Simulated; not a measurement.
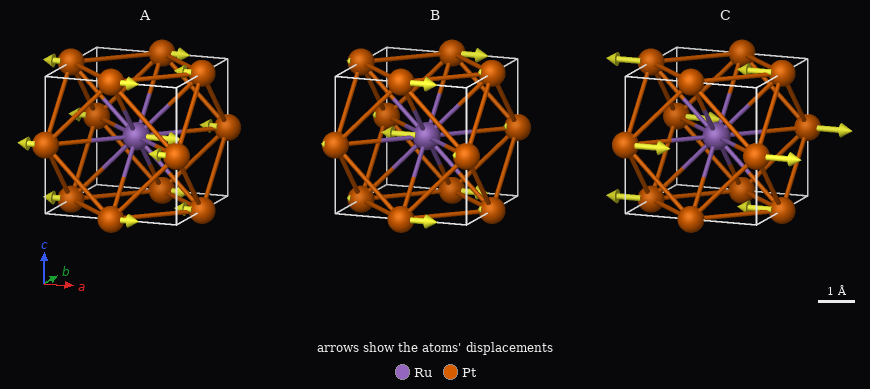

Three optical modes of a crystal of RuPt3 (a generated structure) at the zone centre, in no order (one member of each degenerate set). Displacements are drawn as yellow arrows; their common scale and sign are arbitrary. A ball-and-stick model of the cell of the calculation, seen slightly off an axis.

Level of theory: DFT PBE, scalar-relativistic, plane waves, PAW. Set-up: plane-wave cutoff 420 eV; k-point mesh 12 × 12 × 12; occupations fermi dirac; smearing width 0.15 eV; no spin polarisation.

The frequencies depend somewhat on the k-mesh and the smearing.

Order them from the lowest to the highest frequency (imaginary ones first).

C (119 cm⁻¹), B (147 cm⁻¹), A (185 cm⁻¹). C, T₂u: The Ru atoms stay at rest; all motion is along a; atoms of one kind move against one another, with no net shift of their sublattice. B, T₁u: All motion is along a; the kinetic energy is shared as Pt 54 %, Ru 46 %. A, T₁u: All motion is along a; the kinetic energy is shared as Pt 61 %, Ru 39 %. The crystal is metallic in this run.

The PBE phonon run behind this took 27 min on one thread of Intel Xeon 6975P-C (Granite Rapids), with a peak memory of 1.7 GiB. The command was `dft run input.yaml --threads 1 --pin off --max-ram 2560MiB --backend cpu --events-out ev --progress --plain --runs-dir out`. The host was shared, and the program was a development build.
